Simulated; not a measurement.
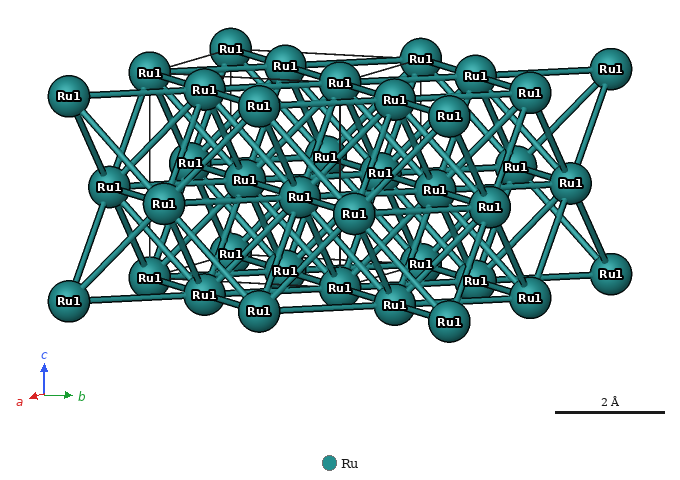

The input geometry of run 1 (ball-and-stick view of the cell 4 times as large as that of the calculation, set on its symmetry axes, repeated 2 × 2 × 1, seen slightly off an axis; atoms are numbered from 1 in the order of the input). Near neighbours in the crystal (not all of them lie inside the picture): Ru has 12 Ru at 2.69 Å.

## Two runs on Ru

System: Ru (Fm-3m, 1 atom in the cell).
Method of run 1: DFT r2SCAN, scalar-relativistic, plane waves, PAW, no spin polarisation.

The structure was made by a generator; it need not be a known phase. Text and figures count atoms from 1; the logs count them from 0 in places.

## The input, run 1
```yaml
crystal:
  lattice:
    - [0.0, 1.9033641158, 1.9033641158]
    - [1.9033641158, 0.0, 1.9033641158]
    - [1.9033641158, 1.9033641158, 0.0]
  atoms:
    - { symbol: Ru, position: [0.0, 0.0, 0.0] }
basis:
  ecutwfc: 600
  ecutrho_ratio: 5
kpoints:
  mp_grid: { grid: [18, 18, 18] }
hamiltonian:
  xc: r2scan
scf:
  occupations: { method: gaussian, width: 0.05 }
output:
  forces: true
  stress: true
  eigenvalues: true
```

Hardware: 2 threads of an x86-64 CPU, shared host.

## Output, shortened to warnings, some set-up lines, iterations and results (run 1)
```
Basis set: ecut = 600 eV, 459 PW (Γ), exchange–correlation on 100×100×100 points (64 copies of the dense FFT grid, shifted against one another)
Symmetry: 48 space group operations
k-points: 195 of 5832
Initial density: superposition of atomic densities (neutral atoms: chi_scale 0, normalization atom), corrected by the library's trained network
[...]
SCF iter   1: F=—  HF=-5890.573535 eV  |F-HF|=—  |Δ(HF+E_count)|=         —  Δρ=1.08e-2  dr2=4.13e-3  dr2_τ=5.82e-3  ethr=1.77e-3  ⟨swp⟩=5.7  Hψ=13990  notcnv=0
SCF iter   2: F=—  HF=-5890.581274 eV  |F-HF|=—  |Δ(HF+E_count)|=   7.74e-3  Δρ=5.05e-3  dr2=9.85e-4  dr2_τ=8.93e-5  ethr=2.58e-5  ⟨swp⟩=2.0  Hψ=6196  notcnv=0  defer=44
SCF iter   3: F=—  HF=-5890.581549 eV  |F-HF|=—  |Δ(HF+E_count)|=   2.75e-4  Δρ=1.37e-3  dr2=1.14e-4  dr2_τ=3.24e-5  ethr=6.16e-6  ⟨swp⟩=2.6  Hψ=3091  notcnv=0  defer=44
SCF iter   4: F=—  HF=-5890.581543 eV  |F-HF|=—  |Δ(HF+E_count)|=   6.48e-6  Δρ=1.50e-4  dr2=1.36e-6  dr2_τ=5.24e-7  ethr=7.15e-7  ⟨swp⟩=2.7  Hψ=3745  notcnv=0  defer=44
SCF iter   5: F=—  HF=-5890.581546 eV  |F-HF|=—  |Δ(HF+E_count)|=   3.03e-6  Δρ=9.78e-5  dr2=4.92e-7  dr2_τ=8.53e-8  ethr=8.49e-9  ⟨swp⟩=2.3  Hψ=2985  notcnv=0  defer=44
SCF iter   6: F=-5890.581547 eV  HF=-5890.581547 eV  |F-HF|=3.33e-9  |Δ(HF+E_count)|=   1.55e-6  Δρ=7.19e-6  dr2=2.65e-9  dr2_τ=8.55e-9  ethr=6.25e-10  ⟨swp⟩=4.2  Hψ=11350  …
SCF 1 converged in 6 iterations: F = -5890.581547 eV  dr2 = 2.65e-9
SCF converged after 6 iterations
Free energy (F): -5890.581547 eV
Harris-Foulkes:  -5890.581547 eV  (|F-HF|=3.33e-9)
Internal energy: -5890.580256 eV  (E = F + TS)
E sigma→0 (E₀):  -5890.580902 eV
Entropy (-TS):   -0.001291 eV (-1.291 meV/atom)
Fermi energy:    22.794952 eV
--- Per-component energies (eV) ---
  E_band       = -75.041463
  E_kinetic    = 513.616361
  E_local      = -1272.676962  (includes V_loc(G=0)·N_el)
  E_nonlocal   = 342.968931
  E_hartree    = 408.606868
  E_xc         = -183.971593
  E_vxc        = -266.528087  (∫ρ·V_xc dr)
  E_paw        = -3478.898830  (= ΣΔE_a)
  E_vpaw       = -228.411829  (= ΣTr[D̂ρ^β])
  E_aug_tail   = 0.000035  (compensation charges beyond the density's cutoff)
  E_vtau       = 18.774827  (kinetic-family band-sum trace: ∫τ·v_τ [+ j·A + Jᵃ·Aᵃ] dr)
  E_ewald      = -2219.914111
  E_core_change = -0.310956  (= ΣΔE_core)
  E_smearing   = -0.001291  (= −TS)
  E_closure    = -0.000000  (closes the sum)
  Σ components = -5890.581547   (vs F -5890.581547, Δ=0.00e0)
--- Forces (eV/Å), atoms counted from 1 ---
  atom   1  Ru    -0.00000000     0.00000000     0.00000000
  max |Σ_I F_I| component: 2.98e-32 eV/Å
--- Stress (GPa, compression-positive) ---
       -5.610079       0.000000       0.000000
       -0.000000      -5.610079       0.000000
        0.000000      -0.000000      -5.610079
  P = ⅓ Tr σ = -5.6101 GPa (-56.101 kbar)
```

For run 2 the input was changed thus:
```diff
-    - [0.0, 1.9033641158, 1.9033641158]
-    - [1.9033641158, 0.0, 1.9033641158]
-    - [1.9033641158, 1.9033641158, 0.0]
+    - [0.0, 1.892245674, 1.892245674]
+    - [1.892245674, 0.0, 1.892245674]
+    - [1.892245674, 1.892245674, 0.0]
```

How does run 2 compare with run 1?

With the same functional and potentials, run 2 lies 4.3 meV per atom lower. The pressure goes from −5.61 to −0.02 GPa. The volume per atom goes from 13.79 to 13.55 Å³. The cell is scaled evenly with the atoms at fixed fractional positions, so −ΔP/Δ ln V estimates the bulk modulus midway between the two volumes: about 320 GPa. The number of SCF iterations is the same.

## Output, shortened to warnings, some set-up lines, iterations and results (run 2)
```
Basis set: ecut = 600 eV, 459 PW (Γ), exchange–correlation on 96×96×96 points (64 copies of the dense FFT grid, shifted against one another)
Symmetry: 48 space group operations
k-points: 195 of 5832
Initial density: superposition of atomic densities (neutral atoms: chi_scale 0, normalization atom), corrected by the library's trained network
[...]
SCF iter   1: F=—  HF=-5890.577871 eV  |F-HF|=—  |Δ(HF+E_count)|=         —  Δρ=1.11e-2  dr2=4.25e-3  dr2_τ=5.89e-3  ethr=1.77e-3  ⟨swp⟩=5.7  Hψ=13947  notcnv=0
SCF iter   2: F=—  HF=-5890.585591 eV  |F-HF|=—  |Δ(HF+E_count)|=   7.72e-3  Δρ=5.12e-3  dr2=9.87e-4  dr2_τ=9.03e-5  ethr=2.65e-5  ⟨swp⟩=2.0  Hψ=6196  notcnv=0  defer=44
SCF iter   3: F=—  HF=-5890.585839 eV  |F-HF|=—  |Δ(HF+E_count)|=   2.48e-4  Δρ=1.42e-3  dr2=1.09e-4  dr2_τ=3.20e-5  ethr=6.17e-6  ⟨swp⟩=2.6  Hψ=3088  notcnv=0  defer=44
SCF iter   4: F=—  HF=-5890.585838 eV  |F-HF|=—  |Δ(HF+E_count)|=   1.02e-6  Δρ=1.52e-4  dr2=1.30e-6  dr2_τ=4.48e-7  ethr=6.82e-7  ⟨swp⟩=2.8  Hψ=3807  notcnv=0  defer=44
SCF iter   5: F=—  HF=-5890.585840 eV  |F-HF|=—  |Δ(HF+E_count)|=   2.20e-6  Δρ=9.71e-5  dr2=4.62e-7  dr2_τ=6.63e-8  ethr=8.12e-9  ⟨swp⟩=2.3  Hψ=3041  notcnv=0  defer=44
SCF iter   6: F=-5890.585842 eV  HF=-5890.585842 eV  |F-HF|=1.65e-9  |Δ(HF+E_count)|=   1.45e-6  Δρ=4.84e-6  dr2=1.69e-9  dr2_τ=2.07e-9  ethr=6.25e-10  ⟨swp⟩=4.0  Hψ=11145  …
SCF 1 converged in 6 iterations: F = -5890.585842 eV  dr2 = 1.69e-9
SCF converged after 6 iterations
Free energy (F): -5890.585842 eV
Harris-Foulkes:  -5890.585842 eV  (|F-HF|=1.65e-9)
Internal energy: -5890.584588 eV  (E = F + TS)
E sigma→0 (E₀):  -5890.585215 eV
Entropy (-TS):   -0.001254 eV (-1.254 meV/atom)
Fermi energy:    23.295182 eV
--- Per-component energies (eV) ---
  E_band       = -67.824041
  E_kinetic    = 514.374408
  E_local      = -1254.432989  (includes V_loc(G=0)·N_el)
  E_nonlocal   = 343.029176
  E_hartree    = 402.920192
  E_xc         = -184.254391
  E_vxc        = -266.950459  (∫ρ·V_xc dr)
  E_paw        = -3478.952201  (= ΣΔE_a)
  E_vpaw       = -228.482588  (= ΣTr[D̂ρ^β])
  E_aug_tail   = 0.000037  (compensation charges beyond the density's cutoff)
  E_vtau       = 18.796921  (kinetic-family band-sum trace: ∫τ·v_τ [+ j·A + Jᵃ·Aᵃ] dr)
  E_ewald      = -2232.957865
  E_core_change = -0.310956  (= ΣΔE_core)
  E_smearing   = -0.001254  (= −TS)
  E_closure    = -0.000000  (closes the sum)
  Σ components = -5890.585842   (vs F -5890.585842, Δ=0.00e0)
--- Forces (eV/Å), atoms counted from 1 ---
  atom   1  Ru    -0.00000000     0.00000000     0.00000000
  max |Σ_I F_I| component: 1.07e-31 eV/Å
--- Stress (GPa, compression-positive) ---
       -0.019009       0.000000       0.000000
       -0.000000      -0.019009       0.000000
       -0.000000      -0.000000      -0.019009
  P = ⅓ Tr σ = -0.0190 GPa (-0.190 kbar)
```

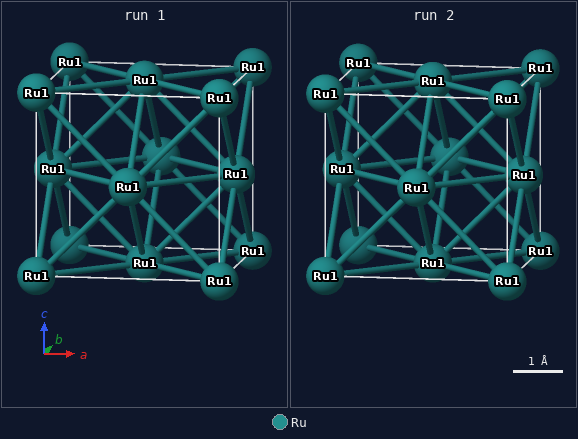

The two input geometries at one scale (ball-and-stick view of the cell 4 times as large as that of the calculation, set on its symmetry axes, seen slightly off an axis). No atom moves by more than 0.005 Å relative to the cell. The volume changes by −1.7 %, with a = b = c 3.807 → 3.784 Å (−0.6 %). Among the contacts that change: Ru1–Ru1 2.692 → 2.676 Å.

## The two runs side by side

```tsv
quantity	run 1	run 2
outcome	converged	converged
free energy per atom (eV)	−5890.5815	−5890.5858
energy per atom, smearing taken to zero (eV)	−5890.5809	−5890.5852
gap on the mesh (eV)	0.00	0.00
pressure (GPa)	−5.61	−0.02
volume per atom (Å³)	13.79	13.55
largest force (eV/Å)	0.000	0.000
SCF iterations	6	6
irreducible k-points	195	195
plane waves at Γ	459	459
wall time (shared host)	3.1 s	3.3 s
```

For run 1: The cell is under a tension of 5.6 GPa at this level, so it is not at its volume of zero pressure.
